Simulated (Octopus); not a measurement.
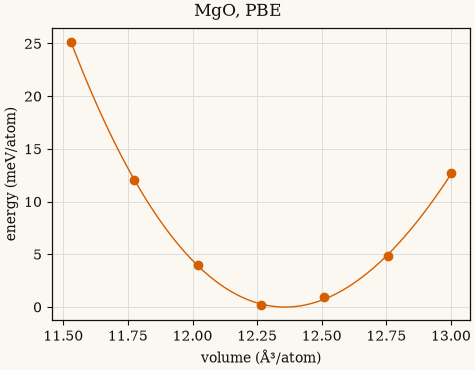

Plotted: energy against volume for MgO, space group F-43m (No. 216) (cell built by us, not taken from a database).

Structure:
```yaml
crystal:
  lattice:
    - [0.00000, 2.30616, 2.30616]
    - [2.30616, 0.00000, 2.30616]
    - [2.30616, 2.30616, 0.00000]
  atoms:
    - { symbol: Mg, position: [0.50000, 0.50000, 0.50000] }
    - { symbol: O, position: [0.75000, 0.75000, 0.75000] }
```

Calculation (Octopus 16.4): DFT on a real-space grid with pseudopotentials, no spin polarisation; energies at scaled volumes of the given cell, shape and fractions fixed, counted from the fit's minimum, third-order Birch-Murnaghan fit. Level: PBE.

k mesh 10×10×10; occupations Fermi–Dirac; smearing width 0.05 eV; potentials pseudodojo_pbe; program settings grid points 25,25,25.

> How stiff is the solid, and where is its volume at rest?

A third-order Birch–Murnaghan fit gives V0 = 12.36 Å³/atom, B0 = 131 GPa and B′ = 3.5.

Run times: 8 timed runs behind this (PBE equation of state; inputs of 2 atoms) took 2.9 to 21 min of wall time each (median 3 min), on one thread of Arm Neoverse V2. The hosts were shared with other jobs.
